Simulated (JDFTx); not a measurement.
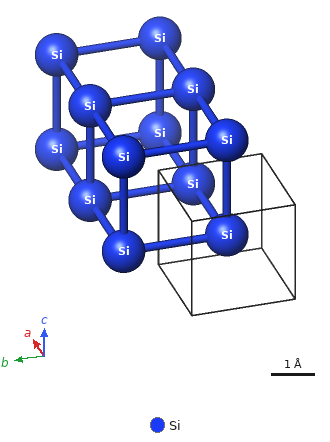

The input geometry (ball-and-stick view of the cell of the calculation, repeated 3 × 2 × 2, seen at an oblique angle). An atom can appear more than once, as a periodic image. Near neighbours in the periodic cell (some may lie outside the picture): Si has 6 Si at 2.53 Å.

# Si: single-point calculation

The run: single-point calculation of Si (1 atom in the cell). Method and program: Kohn-Sham DFT of a periodic cell, LDA, unnamed-code-NC-r2SCAN, no spin polarisation (JDFTx 1.7.0 (patched build)).

The structure was built on a prototype by a generator; it need not be a known phase.

**The program's output**
```
*************** JDFTx 1.7.0 (patched build) ***************

Input parsed successfully to the following command list (including defaults):
[... the input with its defaults ...]

---------- Setting up symmetries ----------

Found 48 point-group symmetries of the bravais lattice
Found 48 space-group symmetries with basis
Applied RMS atom displacement 0 bohrs to make symmetries exact.

---------- Initializing the Grid ----------
R =
[      4.78499            0            0  ]
[            0      4.78499            0  ]
[            0            0      4.78499  ]
unit cell volume = 109.558
G =
[     1.3131          0          0  ]
[          0     1.3131          0  ]
[          0          0     1.3131  ]
Minimum fftbox size, Smin = [  20  20  20  ]
Chosen fftbox size, S = [  20  20  20  ]

---------- Exchange Correlation functional ----------
Initalized Slater LDA exchange.
Initalized Perdew-Wang LDA correlation.

---------- Setting up pseudopotentials ----------
Width of ionic core gaussian charges (only for fluid interactions / plotting) set to 0

Reading pseudopotential file 'pseudo/Si.upf':
  'Si' pseudopotential, 'R2SCAN' functional
  WARNING: this pseudopotential is for another kind of functional than that of the calculation, 'lda-PW'.
  the unnamed code make-channels, of a published file: Generated using ONCVPSP code by D. R. Hamann
  NOTE: ignored section 'PP_TAUMOD'
  NOTE: ignored section 'PP_TAUATOM'

Initialized 1 species with 1 total atoms.

Folded 1 k-points by 5x5x5 to 125 k-points.

---------- Setting up k-points, bands, fillings ----------
Reduced to 10 k-points under symmetry.
Computing the number of bands and number of electrons
Calculating initial fillings.
nElectrons:   4.000000   nBands: 15   nStates: 10

----- Setting up reduced wavefunction bases (one per k-point) -----
average nbasis = 399.528 , ideal nbasis = 399.620

---------- Setting up ewald sum ----------
Optimum gaussian width for ewald sums = 1.908937 bohr.
Real space sum over 1331 unit cells with max indices [  5  5  5  ]
Reciprocal space sum over 1331 terms with max indices [  5  5  5  ]

---------- Allocating electronic variables ----------
Initializing wave functions:  linear combination of atomic orbitals
Note: number of bands (15) exceeds available atomic orbitals (4)
Si pseudo-atom occupations:   s ( 2 )  p ( 2 )
	FillingsUpdate:  mu: +0.320137742  nElectrons: 4.000000
LCAOMinimize: Iter:   0  F: -3.9659324035162857  |grad|_K:  5.883e-05  alpha:  1.000e+00
	FillingsUpdate:  mu: +0.320257712  nElectrons: 4.000000
LCAOMinimize: Iter:   1  F: -3.9659357102173276  |grad|_K:  4.058e-06  alpha:  8.489e-01  linmin:  1.330e-03  cgtest: -1.321e-02
	FillingsUpdate:  mu: +0.320253333  nElectrons: 4.000000
LCAOMinimize: Iter:   2  F: -3.9659357280883571  |grad|_K:  6.753e-08  alpha:  9.654e-01  linmin:  8.277e-04  cgtest:  6.171e-02
LCAOMinimize: Encountered beta<0, resetting CG.
	FillingsUpdate:  mu: +0.320253215  nElectrons: 4.000000
LCAOMinimize: Iter:   3  F: -3.9659357280925649  |grad|_K:  6.632e-09  alpha:  9.047e-01  linmin:  2.756e-02  cgtest: -2.699e-01
LCAOMinimize: Converged (|Delta F|<1.000000e-06 for 2 iters).

-------- Electronic minimization -----------
Will mix electronic density at each iteration.
	FillingsUpdate:  mu: +0.320253215  nElectrons: 4.000000
	FillingsUpdate:  mu: +0.311377028  nElectrons: 4.000000
SCF: Cycle:  0   F: -3.982042655908226   dF: -1.611e-02   |Residual|: 1.035e-02   |deigs|: 5.941e-01
	FillingsUpdate:  mu: +0.311823400  nElectrons: 4.000000
SCF: Cycle:  1   F: -3.982127288496159   dF: -8.463e-05   |Residual|: 5.407e-03   |deigs|: 1.147e-02
	FillingsUpdate:  mu: +0.312417705  nElectrons: 4.000000
SCF: Cycle:  2   F: -3.982130815311690   dF: -3.527e-06   |Residual|: 3.607e-04   |deigs|: 1.066e-03
	FillingsUpdate:  mu: +0.312453988  nElectrons: 4.000000
SCF: Cycle:  3   F: -3.982130881715503   dF: -6.640e-08   |Residual|: 1.263e-04   |deigs|: 4.016e-04
	FillingsUpdate:  mu: +0.312460013  nElectrons: 4.000000
SCF: Cycle:  4   F: -3.982130910234007   dF: -2.852e-08   |Residual|: 1.224e-05   |deigs|: 2.470e-04
	FillingsUpdate:  mu: +0.312459188  nElectrons: 4.000000
SCF: Cycle:  5   F: -3.982130910780096   dF: -5.461e-10   |Residual|: 7.313e-06   |deigs|: 1.415e-04
	FillingsUpdate:  mu: +0.312459062  nElectrons: 4.000000
SCF: Cycle:  6   F: -3.982130911016009   dF: -2.359e-10   |Residual|: 5.944e-07   |deigs|: 1.424e-04
SCF: Converged (|Delta E|<1.000000e-09 for 2 iters).

Setting wave functions to eigenvectors of Hamiltonian
Converging empty states (this may take a while): |deigs|: 3.034e-03

# Stress tensor in Cartesian coordinates [Eh/a0^3]:
[ -4.69135e-06            0            0  ]
[            0 -4.69135e-06            0  ]
[            0            0 -4.69135e-06  ]

# Ionic positions in lattice coordinates:
ion Si   0.500000000000000   0.500000000000000   0.500000000000000 1

# Forces in Cartesian coordinates:
force Si  -0.000000000000000  -0.000000000000000   0.000000000000000 1

# Energy components:
   Eewald =       -4.7436585826109727
       EH =        0.0662370384167836
     Eloc =       -0.3245723813122053
      Enl =        0.7528439736138431
      Exc =       -1.7712817481286887
 Exc_core =        0.4649217701407285
       KE =        1.5737136464855808
-------------------------------------
     Etot =       -3.9817962833949312
       TS =        0.0003346276210776
-------------------------------------
        F =       -3.9821309110160090

IonicMinimize: Iter:   0  F: -3.982130911016009  |grad|_K:  0.000e+00
IonicMinimize: Converged (|grad|_K<1.000000e-04).

#--- Lowdin population analysis ---
# oxidation-state Si +0.063

Dumping 'run.eigStats' ...
	eMin: -0.167719 at state 0 ( [ +0.000000 +0.000000 +0.000000 ] spin 0 )
	HOMO: +0.301567 at state 8 ( [ +0.200000 +0.400000 +0.400000 ] spin 0 )
	mu  : +0.312459
	LUMO: +0.328962 at state 9 ( [ +0.400000 +0.400000 +0.400000 ] spin 0 )
	eMax: +1.902092 at state 9 ( [ +0.400000 +0.400000 +0.400000 ] spin 0 )
	HOMO-LUMO gap: +0.027395
	Optical gap  : +0.125765 at state 9 ( [ +0.400000 +0.400000 +0.400000 ] spin 0 )
Done!
```

This output came from the following input.

**The input**
```
lattice \
    4.7849944174     0.0000000000     0.0000000000 \
    0.0000000000     4.7849944174     0.0000000000 \
    0.0000000000     0.0000000000     4.7849944174
coords-type Lattice
ion Si     0.5000000000     0.5000000000     0.5000000000 1

ion-species pseudo/Si.upf
elec-cutoff 18
elec-ex-corr lda-PW
kpoint-folding 5 5 5
elec-smearing Fermi 0.0036749322
elec-n-bands 15
electronic-SCF nIterations 100 energyDiffThreshold 1e-09
electronic-minimize nIterations 30 energyDiffThreshold 1e-7
converge-empty-states yes
forces-output-coords Cartesian

dump-name run.$VAR
dump End Ecomponents EigStats BandEigs Kpoints Forces Stress State
```

Run as:
```bash
jdftx -c 1 -i Si.in -o Si.out
```

**Key numbers**

- outcome: converged
- space group (tolerance 0.01 Å): Pm-3m (221)
- electrons treated: 4
- free energy: −108.3593 eV
- Fermi energy: 8.502 eV
- gap on the k-point mesh: none (metallic)
- pressure: 0.14 GPa
- largest force (length of the vector): under 0.001 eV/Å
- hardware: 1 thread of Arm Neoverse V2, 24 GiB of memory available, shared host
- wall time: 1.1 s
- peak memory: 0.05 GiB

Notes on the run: WARNING: this pseudopotential is for another kind of functional than that of the calculation, 'lda-PW'. Points of doubt noted for this run: coarse mesh. The k-point mesh may be coarse for a cell of this size, so the results may not be converged.
